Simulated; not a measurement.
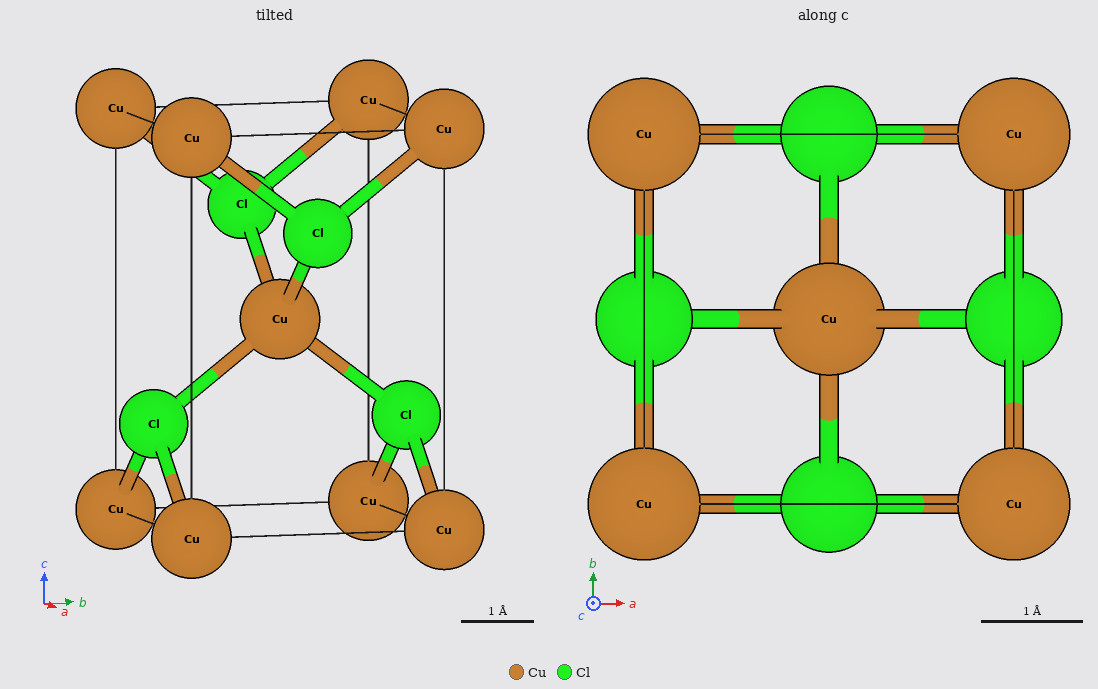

The crystal in a ball-and-stick representation, seen slightly off an axis and along the c axis. Thin lines show the conventional unit cell, with boundary atoms drawn in all their periodic places.

CuCl, space group I-4m2 (No. 119), a = 3.675 Å, b = 3.675 Å, c = 5.622 Å, α = 90.00°, β = 90.00°, γ = 90.00°. Its origin is a structure type filled with these elements by a generator (whether the compound takes this form wasn't checked). The cell was then strained or its atoms displaced on purpose. An electronic-structure calculation with the program was run on it.

This one geometry was computed with an electronic-structure code (DFT, plane waves, PAW) at three levels of theory: HSE06, r2SCAN and PBE. It was relaxed with r2SCAN and then strained.

Which level gives the highest pressure at this volume, and what does that say about its equilibrium volume?

Highest: HSE06 (3.2 GPa), which points to the largest equilibrium volume. Lowest, with the smallest volume: r2SCAN (0.6 GPa). Levels within 0.5 GPa of each other can't be told apart.

How does the band gap change with the level of theory?

PBE: a gap of 0.59 eV, direct; r2SCAN: a gap of 0.97 eV, direct; HSE06: a gap of 2.39 eV, direct.

Collect the results in a table.

| level | cutoff (eV) | k-mesh of the run's cell | gap (eV) | pressure (GPa) |
| --- | --- | --- | --- | --- |
| HSE06 | 420 | 6×6×6 | 2.39 | 3.2 |
| r2SCAN | 500 | 8×8×8 | 0.97 | 0.6 |
| PBE | 420 | 8×8×8 | 0.59 | 2.6 |

Gaps are taken on the k-mesh or band path of each run.

Wall time of the runs with 2 atoms in the input: PBE single point, 1.2 s; r2SCAN single point, 2.6 s; HSE06 single point, 20 s. They ran on 4 threads of Arm Neoverse V2. Launch command: `dft run input.yaml --threads 4 --pin off --max-ram 4608MiB --backend cpu --events-out ev --progress --plain --runs-dir out`. The times give a sense of scale, and aren't a controlled comparison. The hosts were shared, so the times are rough. The program was a development build.
